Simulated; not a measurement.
System: NaH (wurtzite type before relaxing), space group P6_3/mmc, 4 atoms in the cell, relaxed with r2SCAN; unstrained, a = 3.953 Å, c = 4.828 Å (hexagonal axes). The cell is strained biaxially in the xy plane; the length along z and the atoms are relaxed again with r2SCAN. Points keep the names and reduced coordinates of the unstrained primitive cell. Level of theory: PBE, built-in PAW set, no spin polarisation, no spin-orbit coupling, 12×12×6 k mesh, 420 eV cutoff, Fermi-Dirac smearing of 0.02 eV.

At 0 % the direct gaps are 4.24 eV (K), 4.49 eV (M), 4.79 eV (L) and 4.92 eV (Γ).

**How does each gap move from −3.39 % to +4.51 %?**

K falls by 0.15 eV, M falls by 0.11 eV, L falls by 0.13 eV and Γ rises by 0.41 eV. Straight lines through the points have slopes of −19 at K, −14 at M, −16 at L and +52 at Γ (meV for each 1 % of strain).

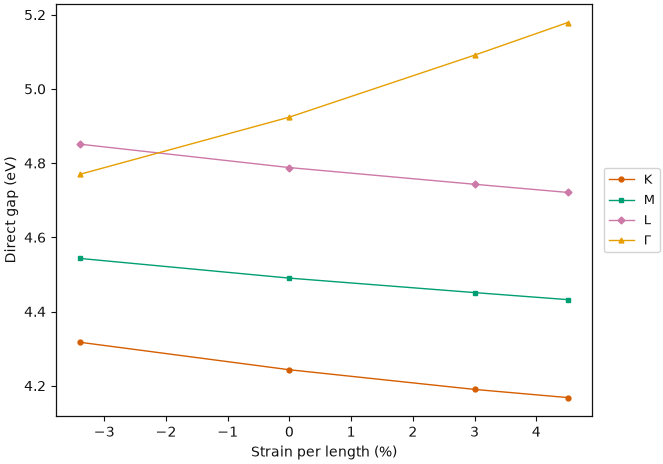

Direct gap at each named k point. The names follow the standardised cell of this lattice; in reduced coordinates of the cell that was run, K is (0.333, 0.333, 0), M is (0.5, 0, 0) and L is (0.5, 0, 0.5).

```
 strain  K (eV)  M (eV)  L (eV)  Γ (eV)
−3.39 %    4.32    4.54    4.85    4.77
    0 %    4.24    4.49    4.79    4.92
   +3 %    4.19    4.45    4.74    5.09
+4.51 %    4.17    4.43    4.72    5.18
```

The smallest gap over all k points computed is 3.55, 3.33, 3.13 and 3.04 eV in turn; it lies up to 1.12 eV under the lowest value plotted. LDA, GGA and most meta-GGA functionals understate gaps. The usual form of NaH is rocksalt.

Timing: 4 timed runs behind this (PBE single point; inputs of 4 atoms) took 0.95 to 6.3 s of wall time each, on 2 to 4 threads (processor not recorded). Launch command of the longest: `dft run input.yaml --threads 2 --pin off --max-ram 2211MiB --backend cpu --events-out ev --progress --plain --runs-dir out`. The program was a development build.
